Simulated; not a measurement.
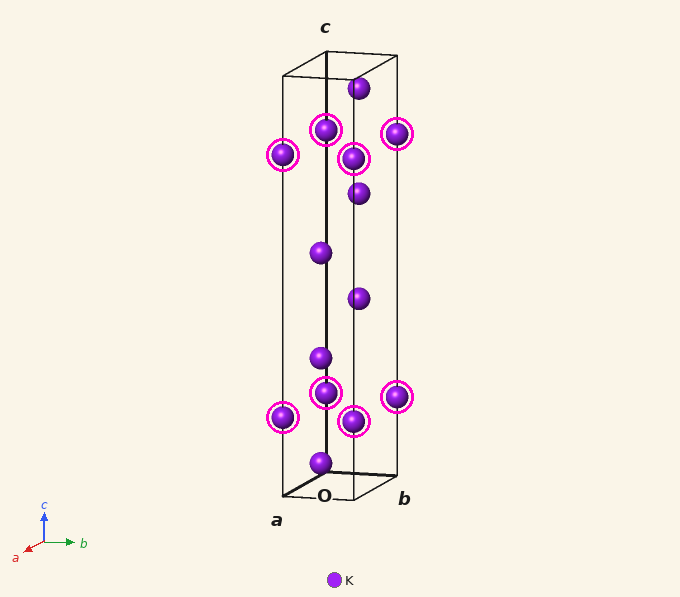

For K, the end point of a relaxation with the program, DFT PBE, scalar-relativistic, plane waves, PAW; the starting structure was generated, so it need not be a known form of this composition: one unit cell; the ringed atoms, with their copies on corners, edges and faces, form one crystallographic orbit. All values are computed from the atomic coordinates in the standard setting (tolerance 0.002 Å).

a = 4.709 Å, b = 4.709 Å, c = 30.771 Å, α = 90.00°, β = 90.00°, γ = 120.00°; space group No. 164, P-3m1.

Question: Which Wyckoff position do the ringed atoms fill?

Answer: K on 2c, site symmetry 3m.: 12 operations a cell over 6 that keep the site give 2 atoms, with 1 free parameter.

Question: One of them lies at (0, 0, 0.812). List the coordinates of all.

Answer: (0, 0, 0.812); (0, 0, 0.188).

The PBE cell relaxation behind this (8 atoms in its input) took 4.1 min of wall time on one thread of Arm Neoverse N1. The host was shared, and the program was a development build.
